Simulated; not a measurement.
Ti: single-point calculation

System: Ti (P-3m1, 5 atoms in the cell).
Method: DFT, r2SCAN, plane waves, PAW, spin-polarised.

The structure was built on a prototype by a generator; it need not be a known phase.

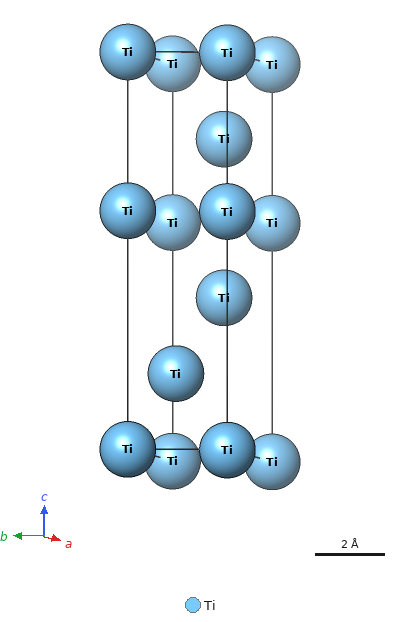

The structure as given in the input (spheres-only view of the cell of the calculation, seen at an oblique angle).

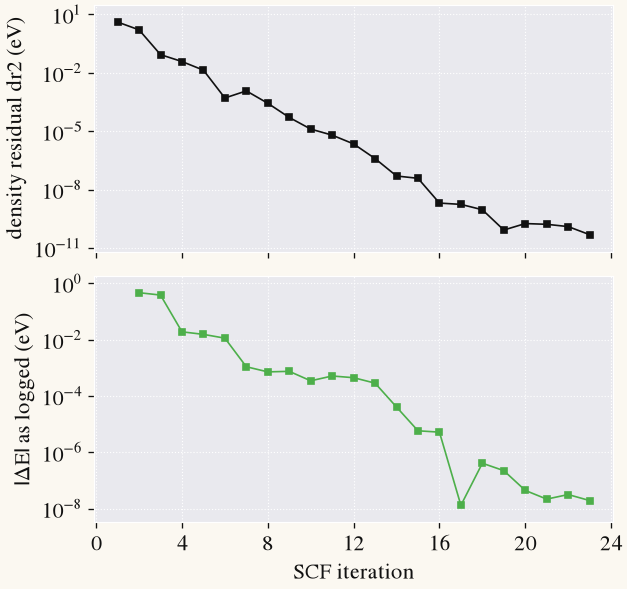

Convergence of the self-consistent field: density residual dr2 and size of the energy change against the SCF iteration. The residual falls unevenly and jumps up by a factor of two or more 2 times on the way down.

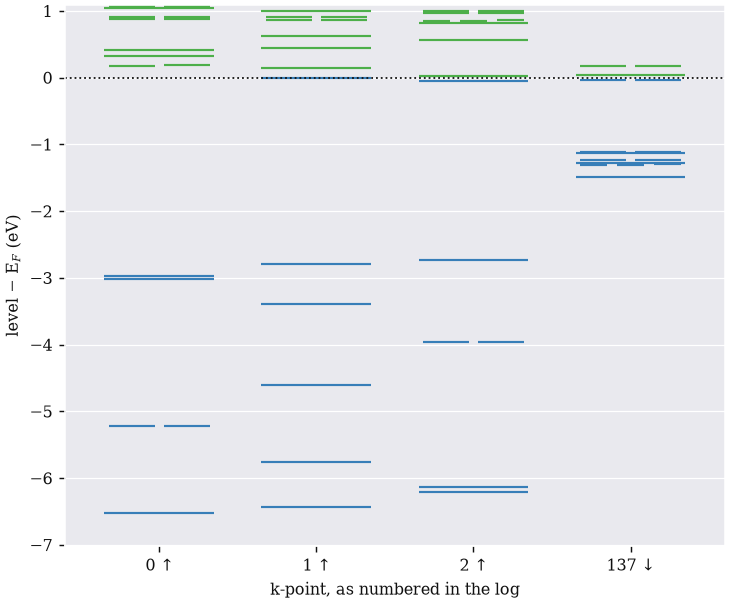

Kohn–Sham levels near the Fermi level (dotted) at the few k-points that the log prints; levels within 0.02 eV of each other stand side by side. The system is metallic on the full mesh.

The input that produced these results follows, with the program's output.

### Input
```yaml
crystal:
  lattice:
    - [2.9229361911, 0.0, 0.0]
    - [-1.4614680956, 2.5313369952, 0.0]
    - [0.0, 0.0, 11.7444110057]
  atoms:
    - { symbol: Ti, position: [0.0, 0.0, -0.0011849574], spin: 0.2 }
    - { symbol: Ti, position: [0.3333333333, 0.6666666667, 0.2], spin: 0.2 }
    - { symbol: Ti, position: [0.6666666667, 0.3333333333, 0.4011849574], spin: 0.2 }
    - { symbol: Ti, position: [0.0, 0.0, 0.5992993947], spin: 0.2 }
    - { symbol: Ti, position: [0.6666666667, 0.3333333333, 0.8007006053], spin: 0.2 }
basis:
  ecutwfc: 500
kpoints:
  mp_grid: { grid: [18, 18, 4] }
hamiltonian:
  xc: r2scan
scf:
  occupations: { method: gaussian, width: 0.1 }
  lower_state_search: "off"
  algorithm: density_mixing
output:
  forces: true
  eigenvalues: true
  stress: true
magnetization:
  spin_polarized: true
```

Launch command:
```bash
dft run input.yaml --threads 1 --pin off --max-ram 2560MiB --backend cpu --events-out ev --progress --plain --runs-dir out
```

### Output
```
Engine: dft, x86_64-unknown-linux-gnu
Pseudopotentials: kind: paw
Pseudopotential: Ti, paw, valence charge 12, recommended cutoff 500 eV (meta_gga), Ti.paw
Functional definition: r2SCAN
  parameter k0 = 0.174
  parameter k1 = 0.065
  parameter a1 = 4.9479
  exchange = r2scan_x(k0 = k0, k1 = k1, a1 = a1)
  correlation = r2scan_c
Crystal: 5 atoms, lattice volume = 86.896 Å³
Basis set: ecut = 500 eV, 2239 PW (Γ), exchange–correlation on 96×96×360 points (64 copies of the dense FFT grid, shifted against one another)
Bands: 37, of which v1, the nominal top of the filled ones, is band 30 counted from 1 (29 counted from 0)
Symmetry: 12 space group operations
Space group: P-3m1 (ITA 164), of the structure as read, at distance tolerance 4.4e-5 Å
Magnetic group: BNS 164.85 (UNI 1315), of the structure as read, at distance tolerance 4.4e-5 Å
k-points: 138 of 1296
Non-local potential: Ti, projectors of the file, l = 0: 3, l = 1: 2, l = 2: 3, l = 3: 1
PAW form: soft (Blöchl's): semilocal exchange-correlation on the pseudo side does not see the compensation charge
PAW frozen core: Ti, regenerated for the run's functional (the file was generated under x = pbe(κ = 0.804, μ = 0.2195149727645171), c = pbe(β = 0.06672455060314922))
PAW one-centre angular grid: Ti, 590 points (default); XC on 160 Gauss nodes
Initial density: superposition of atomic densities (chi_scale 0.1, normalization cell)
Starting moments: Σ|m| = 1 μB on 5 of 5 sites
Initial wavefunctions: pseudopotential atomic-orbital guess
Functional: x = r2scan, c = r2scan; τ floored in thin density (d = 2e-4 eV/Å³)
SCF iter   1: F=-12519.686792 eV  HF=-12522.438352 eV  |F-HF|=2.75e0  |Δ(HF+E_count)|=         —  Δρ=4.11e-2 (↑4.11e-2 ↓2.51e-2)  dr2=4.03e0  dr2_τ=2.03e-2  dr2_m=6.95e-2  M=0.418 μB ∫|m|=0.418 μB  β_m=0.30  ethr=3.10e-3  ⟨swp⟩=5.5  Hψ=41396  notcnv=0
preconditioner: auto → Kerker (q_TF=auto, 2.565 Å⁻¹)  [metal: Δε(μ)=0.002 eV  Ē_g=2.944 eV  σ=0.100 eV  W_gap=0.01  n_scr=26 (ndim 8)  ℏωp=17.8 eV  f_vac=0.000  D(μ)=5.31/eV (n_scr^D=66)]
spin=Collinear: Kerker preconditioning applied to the charge; magnetization (m = ρ↑ − ρ↓) channel mixes plain (no charge-response kernel on spin).
SCF iter   2: F=-12520.959267 eV  HF=-12521.972178 eV  |F-HF|=1.01e0  |Δ(HF+E_count)|=   4.66e-1  Δρ=2.64e-2 (↑2.64e-2 ↓1.57e-2)  dr2=1.60e0  dr2_τ=6.00e-3  dr2_m=3.74e-2  M=0.391 μB ∫|m|=0.392 μB  β_m=0.30  ethr=3.10e-3  ⟨swp⟩=2.5  Hψ=19383  notcnv=0  defer=312  κ⁻¹=1.0e0(r=1)
SCF iter   3: F=-12521.617894 eV  HF=-12521.588616 eV  |F-HF|=2.93e-2  |Δ(HF+E_count)|=   3.84e-1  Δρ=8.34e-3 (↑7.55e-3 ↓8.34e-3)  dr2=8.53e-2  dr2_τ=5.38e-3  dr2_m=1.88e-2  M=0.384 μB ∫|m|=0.385 μB  β_m=0.30  ethr=2.67e-3  ⟨swp⟩=3.4  Hψ=21129  notcnv=0  defer=314  κ⁻¹=3.1e-2(r=2)
SCF iter   4: F=-12521.625793 eV  HF=-12521.607650 eV  |F-HF|=1.81e-2  |Δ(HF+E_count)|=   1.90e-2  Δρ=6.39e-3 (↑5.05e-3 ↓6.39e-3)  dr2=3.77e-2  dr2_τ=1.00e-3  dr2_m=1.20e-2  M=0.342 μB ∫|m|=0.342 μB  β_m=0.30  ethr=1.42e-4  ⟨swp⟩=2.2  Hψ=14404  notcnv=0  defer=298  κ⁻¹=7.1e-3(r=3)
SCF iter   5: F=-12521.633227 eV  HF=-12521.623029 eV  |F-HF|=1.02e-2  |Δ(HF+E_count)|=   1.54e-2  Δρ=4.87e-3 (↑3.32e-3 ↓4.87e-3)  dr2=1.36e-2  dr2_τ=4.88e-4  dr2_m=7.78e-3  M=0.306 μB ∫|m|=0.307 μB  β_m=0.30  ethr=6.28e-5  ⟨swp⟩=2.0  Hψ=12497  notcnv=0  defer=298  κ⁻¹=3.6e-3(r=4)
SCF iter   6: F=-12521.636119 eV  HF=-12521.634347 eV  |F-HF|=1.77e-3  |Δ(HF+E_count)|=   1.13e-2  Δρ=2.74e-3 (↑2.43e-3 ↓2.74e-3)  dr2=5.06e-4  dr2_τ=1.48e-4  dr2_m=5.18e-3  M=0.273 μB ∫|m|=0.273 μB  β_m=0.30  ethr=2.27e-5  ⟨swp⟩=2.0  Hψ=19554  notcnv=0  defer=298  κ⁻¹=7.1e-6(r=5)
SCF iter   7: F=-12521.635972 eV  HF=-12521.635432 eV  |F-HF|=5.39e-4  |Δ(HF+E_count)|=   1.09e-3  Δρ=2.43e-3 (↑2.43e-3 ↓1.79e-3)  dr2=1.17e-3  dr2_τ=6.76e-5  dr2_m=3.50e-3  M=0.244 μB ∫|m|=0.244 μB  β_m=0.30  ethr=8.43e-7  ⟨swp⟩=3.0  Hψ=20343  notcnv=0  defer=298  κ⁻¹=1.1e-6(r=6)
SCF iter   8: F=-12521.636960 eV  HF=-12521.636148 eV  |F-HF|=8.12e-4  |Δ(HF+E_count)|=   7.16e-4  Δρ=1.83e-3 (↑1.62e-3 ↓1.83e-3)  dr2=2.71e-4  dr2_τ=4.42e-5  dr2_m=2.34e-3  M=0.220 μB ∫|m|=0.220 μB  β_m=0.79  ethr=8.43e-7  ⟨swp⟩=2.1  Hψ=18700  notcnv=0  defer=297
Mixer restart at iter 8: flushing history
spin-set hold released at iteration 8 (site moments contracting): the magnetisation degrees of freedom join the quasi-Newton model from the next iteration; the mixer history was flushed
SCF iter   9: F=-12521.637619 eV  HF=-12521.636897 eV  |F-HF|=7.22e-4  |Δ(HF+E_count)|=   7.49e-4  Δρ=7.90e-4 (↑7.27e-4 ↓7.90e-4)  dr2=5.06e-5  dr2_τ=1.47e-5  dr2_m=4.51e-4  M=0.178 μB ∫|m|=0.179 μB  β_m=1.20  ethr=4.52e-7  ⟨swp⟩=2.5  Hψ=16553  notcnv=0  defer=297  κ⁻¹=1.0e0(r=1)
SCF iter  10: F=-12521.638072 eV  HF=-12521.637242 eV  |F-HF|=8.30e-4  |Δ(HF+E_count)|=   3.45e-4  Δρ=2.55e-4 (↑2.55e-4 ↓2.33e-4)  dr2=1.28e-5  dr2_τ=4.30e-6  dr2_m=4.38e-5  M=0.126 μB ∫|m|=0.127 μB  β_m=1.20  ethr=8.43e-8  ⟨swp⟩=2.5  Hψ=18528  notcnv=0  defer=297  κ⁻¹=1.4e-1(r=2)
SCF iter  11: F=-12521.638278 eV  HF=-12521.637754 eV  |F-HF|=5.24e-4  |Δ(HF+E_count)|=   5.12e-4  Δρ=1.89e-4 (↑1.89e-4 ↓1.56e-4)  dr2=6.24e-6  dr2_τ=1.52e-6  dr2_m=2.21e-5  M=0.093 μB ∫|m|=0.094 μB  β_m=1.20  ethr=2.13e-8  ⟨swp⟩=2.0  Hψ=18484  notcnv=0  defer=295  κ⁻¹=6.2e-3(r=3)
SCF iter  12: F=-12521.638440 eV  HF=-12521.638200 eV  |F-HF|=2.40e-4  |Δ(HF+E_count)|=   4.45e-4  Δρ=1.05e-4 (↑1.05e-4 ↓7.35e-5)  dr2=2.21e-6  dr2_τ=3.81e-7  dr2_m=5.81e-6  M=0.056 μB ∫|m|=0.057 μB  β_m=1.20  ethr=1.04e-8  ⟨swp⟩=2.6  Hψ=18772  notcnv=0  defer=295  κ⁻¹=9.2e-4(r=4)
SCF iter  13: F=-12521.638525 eV  HF=-12521.638484 eV  |F-HF|=4.03e-5  |Δ(HF+E_count)|=   2.85e-4  Δρ=3.11e-5 (↑3.11e-5 ↓1.74e-5)  dr2=3.90e-7  dr2_τ=3.12e-8  dr2_m=4.13e-7  M=0.017 μB ∫|m|=0.018 μB  β_m=1.20  ethr=3.68e-9  ⟨swp⟩=3.0  Hψ=21171  notcnv=0  defer=295  κ⁻¹=5.0e-4(r=5)
SCF iter  14: F=-12521.638533 eV  HF=-12521.638525 eV  |F-HF|=8.59e-6  |Δ(HF+E_count)|=   4.03e-5  Δρ=1.71e-5 (↑1.42e-5 ↓1.71e-5)  dr2=4.97e-8  dr2_τ=1.48e-8  dr2_m=1.70e-7  M=0.008 μB ∫|m|=0.010 μB  β_m=1.20  ethr=1.67e-10  ⟨swp⟩=7.3  Hψ=49312  notcnv=0  κ⁻¹=4.4e-5(r=6)
SCF iter  15: F=-12521.638535 eV  HF=-12521.638530 eV  |F-HF|=4.05e-6  |Δ(HF+E_count)|=   5.78e-6  Δρ=1.28e-5 (↑1.05e-5 ↓1.28e-5)  dr2=3.78e-8  dr2_τ=7.96e-9  dr2_m=8.98e-8  M=0.006 μB ∫|m|=0.008 μB  β_m=1.20  ethr=8.28e-11  ⟨swp⟩=5.3  Hψ=36500  notcnv=0  κ⁻¹=4.8e-6(r=7)
SCF iter  16: F=-12521.638536 eV  HF=-12521.638536 eV  |F-HF|=3.09e-7  |Δ(HF+E_count)|=   5.18e-6  Δρ=5.23e-6 (↑5.03e-6 ↓5.23e-6)  dr2=2.02e-9  dr2_τ=1.56e-9  dr2_m=2.01e-8  M=0.002 μB ∫|m|=0.006 μB  β_m=1.20  ethr=6.30e-11  ⟨swp⟩=6.1  Hψ=37531  notcnv=0  κ⁻¹=1.8e-6(r=8)
SCF iter  17: F=-12521.638536 eV  HF=-12521.638536 eV  |F-HF|=5.13e-7  |Δ(HF+E_count)|=   1.30e-8  Δρ=3.36e-6 (↑2.88e-6 ↓3.36e-6)  dr2=1.73e-9  dr2_τ=5.33e-10  dr2_m=7.04e-9  M=-0.001 μB ∫|m|=0.005 μB  β_m=1.20  ethr=3.37e-12  ⟨swp⟩=5.2  Hψ=35546  notcnv=0  κ⁻¹=2.9e-6(r=8)
SCF iter  18: F=-12521.638536 eV  HF=-12521.638536 eV  |F-HF|=1.81e-7  |Δ(HF+E_count)|=   4.07e-7  Δρ=2.63e-6 (↑2.39e-6 ↓2.63e-6)  dr2=9.18e-10  dr2_τ=3.55e-10  dr2_m=4.70e-9  M=-0.000 μB ∫|m|=0.004 μB  β_m=1.20  ethr=2.89e-12  ⟨swp⟩=3.3  Hψ=28101  notcnv=0  κ⁻¹=7.7e-6(r=8)
iter 19 did not close the SCF: its close was put off for a magnetic moment that had not settled (scf_convergence_deferred on its scf_iter line)
SCF iter  19: F=-12521.638536 eV  HF=-12521.638536 eV  |F-HF|=3.19e-8  |Δ(HF+E_count)|=   2.22e-7  Δρ=1.84e-6 (↑1.84e-6 ↓1.81e-6)  dr2=8.33e-11  dr2_τ=1.99e-10  dr2_m=2.60e-9  M=0.000 μB ∫|m|=0.003 μB  β_m=1.20  ethr=1.53e-12  ⟨swp⟩=4.9  Hψ=34571  notcnv=0  κ⁻¹=8.2e-6(r=8)
iter 20 did not close the SCF: its close was put off for a magnetic moment that had not settled (scf_convergence_deferred on its scf_iter line)
SCF iter  20: F=-12521.638536 eV  HF=-12521.638536 eV  |F-HF|=2.33e-8  |Δ(HF+E_count)|=   4.40e-8  Δρ=1.41e-6 (↑1.39e-6 ↓1.41e-6)  dr2=1.79e-10  dr2_τ=1.13e-10  dr2_m=1.51e-9  M=0.000 μB ∫|m|=0.003 μB  β_m=1.20  ethr=1.00e-12  ⟨swp⟩=1.0  Hψ=32711  notcnv=0  κ⁻¹=1.2e-5(r=8)
iter 21 did not close the SCF: its close was put off for a magnetic moment that had not settled (scf_convergence_deferred on its scf_iter line)
SCF iter  21: F=-12521.638536 eV  HF=-12521.638536 eV  |F-HF|=3.46e-8  |Δ(HF+E_count)|=   2.16e-8  Δρ=9.47e-7 (↑8.58e-7 ↓9.47e-7)  dr2=1.64e-10  dr2_τ=4.04e-11  dr2_m=5.86e-10  M=0.000 μB ∫|m|=0.001 μB  β_m=1.20  ethr=1.00e-12  ⟨swp⟩=1.1  Hψ=33307  notcnv=0  κ⁻¹=9.6e-5(r=8)
iter 22 did not close the SCF: its close was put off for a magnetic moment that had not settled (scf_convergence_deferred on its scf_iter line)
SCF iter  22: F=-12521.638536 eV  HF=-12521.638536 eV  |F-HF|=1.60e-8  |Δ(HF+E_count)|=   3.14e-8  Δρ=6.62e-7 (↑5.09e-7 ↓6.62e-7)  dr2=1.25e-10  dr2_τ=1.89e-11  dr2_m=2.17e-10  M=0.000 μB ∫|m|=0.001 μB  β_m=1.20  ethr=1.00e-12  ⟨swp⟩=1.1  Hψ=32992  notcnv=0  κ⁻¹=4.9e-4(r=8)
SCF iter  23: F=-12521.638536 eV  HF=-12521.638536 eV  |F-HF|=2.44e-9  |Δ(HF+E_count)|=   1.92e-8  Δρ=2.74e-7 (↑2.74e-7 ↓2.57e-7)  dr2=4.81e-11  dr2_τ=5.80e-12  dr2_m=2.42e-11  M=-0.000 μB ∫|m|=0.000 μB  ethr=1.00e-12  ⟨swp⟩=1.3  Hψ=33209  notcnv=0
WARN: the starting moments were not kept: the SCF closed with an absolute magnetisation of 2.5e-4 μB, where they sum to 1 μB in size (5 sites). That is at most 0.1 of that sum. Measured as dr2_m measures the in/out step, that magnetisation stands 5.9e-9 eV from none, at or under the dr2_threshold of 1.0e-7 eV: it is no larger than a step whose dr2_m would equal this threshold. The system may hold no moment; this SCF shows only that its start led to no more than that. To try another start: raise the starting moments (crystal.atoms[].spin, magnetization.per_species, magnetization.initial_magnetization, or on a non-collinear deck that types none of these the spinor_matrix: blocks that start its atoms; where the total moment is fixed, keep their sum and leave initial_magnetization as it is; typed ones take the place of any that the run laid by itself, positive ones on a crystal's lanthanoids without a Hubbard term where scf.initial_density.shell_occupations: [] is typed) or, if the notice of its spin-set hold's release reads "site moments contracting" or "site moments show no strong build", lengthen the hold (scf.mixing.spin_hold: { on: { confirm: 4 } }). Each may lead to a state that holds a moment. A second SCF, from the converged charge density, with the starting moments and any scf.initial_density.shell_occupations laid on it anew, would have followed, and was not run: the deck does not ask for one (magnetization.retry_lost_moments is false, the default). To let it run, set magnetization.retry_lost_moments: true and run the deck again, where that key's refused combinations let it; where memory then withholds it, that run's warning says so.
SCF 1 converged in 23 iterations: F = -12521.638536 eV  dr2 = 4.81e-11
  greatest PAW one-centre occupation: 1.000 electrons in one spin orbital (limit 2), on the Ti atom at site 4 (counted from 0), in its partial waves of l = 1
this state was not tested for a lower state beside it, because the mixer in use, unlike msr1, does not test its closes by its own steps (another_mixer; see scf.mixing.algorithm and scf.lower_state_search)
SCF converged after 23 iterations
Magnetization: -0.0001 μB (30.0000 up, 30.0000 down)
Absolute magnetization: 0.0003 μB (∫|ρ↑−ρ↓|, with the PAW one-centre terms)
Spin contamination: 0.0000 ħ² per cell (⟨S²⟩ above its minimum at these occupations)
Per-site moments (μB) at R_I (Å): [(-6.161167633877064e-5, 1.185645759741239), (3.0541362181819154e-5, 1.197719183332883), (-6.161167633863975e-5, 1.1856457597412395), (2.4203083148243717e-5, 1.1856457597412395), (2.4203083147992843e-5, 1.185645759741239)]
Free energy (F): -12521.638536 eV
Harris-Foulkes:  -12521.638536 eV  (|F-HF|=2.44e-9)
Internal energy: -12521.607335 eV  (E = F + TS)
E sigma→0 (E₀):  -12521.622936 eV
Entropy (-TS):   -0.031202 eV (-6.240 meV/atom)
Fermi energy:    13.263820 eV
--- Per-component energies (eV) ---
  E_band       = -854.171591
  E_kinetic    = 1361.766921
  E_local      = -4048.210977  (includes V_loc(G=0)·N_el)
  E_nonlocal   = 36.206779
  E_hartree    = 1656.853280
  E_xc         = -464.001006
  E_vxc        = -663.300186  (∫ρ·V_xc dr)
  E_paw        = -5283.325743  (= ΣΔE_a)
  E_vpaw       = -900.016755  (= ΣTr[D̂ρ^β])
  E_aug_tail   = 0.000442  (compensation charges beyond the density's cutoff)
  E_vtau       = 45.675344  (kinetic-family band-sum trace: ∫τ·v_τ [+ j·A + Jᵃ·Aᵃ] dr)
  E_ewald      = -5779.629744
  E_core_change = -1.267286  (= ΣΔE_core)
  E_smearing   = -0.031202  (= −TS)
  E_closure    = -0.000000  (closes the sum)
  Σ components = -12521.638536   (vs F -12521.638536, Δ=0.00e0)
--- Forces (eV/Å), atoms counted from 1 ---
  atom   1  Ti    -0.00000000     0.00000000    -0.00556884
  atom   2  Ti     0.00000000     0.00000000     0.00000000
  atom   3  Ti     0.00000000    -0.00000000     0.00556884
  atom   4  Ti     0.00000000    -0.00000000    -0.00748690
  atom   5  Ti    -0.00000000     0.00000000     0.00748690
  max |Σ_I F_I| component: 3.70e-17 eV/Å
--- Stress (GPa, compression-positive) ---
       -0.001573       0.000000       0.000000
        0.000000      -0.001573      -0.000000
        0.000000      -0.000000      -0.000951
  P = ⅓ Tr σ = -0.0014 GPa (-0.014 kbar)
--- Band table (eV; the first three rows and the last of 276) ---
  k-point 0 ↑: bands = ["-45.8763", "-45.8212", "-45.7874", "-45.7392", "-45.6998", "-21.3321", "-21.2702", "-20.9134", "-20.8917", "-20.7660", "-20.7660", "-20.7278", "-20.7278", "-20.6793", "-20.6793", "-20.6573", "-20.6573", "-20.6432", "-20.6202", "-20.6202", "6.7454", "8.0400", "8.0401", "10.2477", "10.2945", "13.4309", "13.4506", "13.5908", "13.6754", "14.1414", "14.1414", "14.1708", "14.1708", "14.3106", "14.3362", "14.3362", "14.4442"]
  k-point 1 ↑: bands = ["-45.8756", "-45.8254", "-45.7806", "-45.7438", "-45.6986", "-21.3577", "-21.2173", "-21.0127", "-20.8029", "-20.7663", "-20.7663", "-20.7267", "-20.7267", "-20.6819", "-20.6819", "-20.6600", "-20.6550", "-20.6550", "-20.6207", "-20.6207", "6.8317", "7.5020", "8.6644", "9.8741", "10.4760", "13.2534", "13.4008", "13.7045", "13.8839", "14.1331", "14.1331", "14.1756", "14.1756", "14.2572", "14.3547", "14.3547", "14.4045"]
  k-point 2 ↑: bands = ["-45.8748", "-45.8289", "-45.7729", "-45.7498", "-45.6976", "-21.3723", "-21.1361", "-21.1075", "-20.7666", "-20.7666", "-20.7423", "-20.7256", "-20.7256", "-20.6923", "-20.6842", "-20.6842", "-20.6530", "-20.6530", "-20.6212", "-20.6212", "7.0550", "7.1242", "9.3070", "9.3085", "10.5342", "13.2114", "13.2943", "13.8271", "14.0767", "14.1128", "14.1128", "14.1319", "14.2382", "14.2382", "14.2659", "14.2659", "14.4514"]
  k-point 137 ↓: bands = ["-45.7417", "-45.7417", "-45.6719", "-45.6719", "-45.6496", "-21.1969", "-21.1969", "-21.1728", "-21.1210", "-21.1210", "-21.0818", "-21.0645", "-20.9917", "-20.9917", "-20.9604", "-20.8798", "-20.8798", "-20.7845", "-20.7845", "-20.7740", "11.7808", "11.9610", "11.9610", "11.9707", "11.9877", "12.0355", "12.0355", "12.1316", "12.1557", "12.1557", "13.2226", "13.2226", "13.3094", "13.4334", "13.4334", "14.9659", "15.4806"]
```

### Key numbers

- outcome: converged
- space group (tolerance 0.01 Å): P-3m1 (164)
- electrons treated: 60
- free energy: −12521.6385 eV
- Fermi energy: 13.264 eV
- gap on the k-point mesh: none (metallic)
- net moment of the cell: 0.00 μB
- integrated absolute moment: 0.00 μB
- pressure: 0.00 GPa
- largest force (length of the vector): 0.007 eV/Å
- hardware: 1 thread of Intel Xeon (Granite Rapids), 64 GiB of memory available, shared host
- wall time: 2.5 min
- peak memory: 1.2 GiB

### Notes

Settings noted for this run: scf.lower_state_search set to off; magnetization set to {"spin_polarized": true}; scf.algorithm set to density_mixing. Warnings of the run: starting moments were lost or changed; no lower state was ruled out.
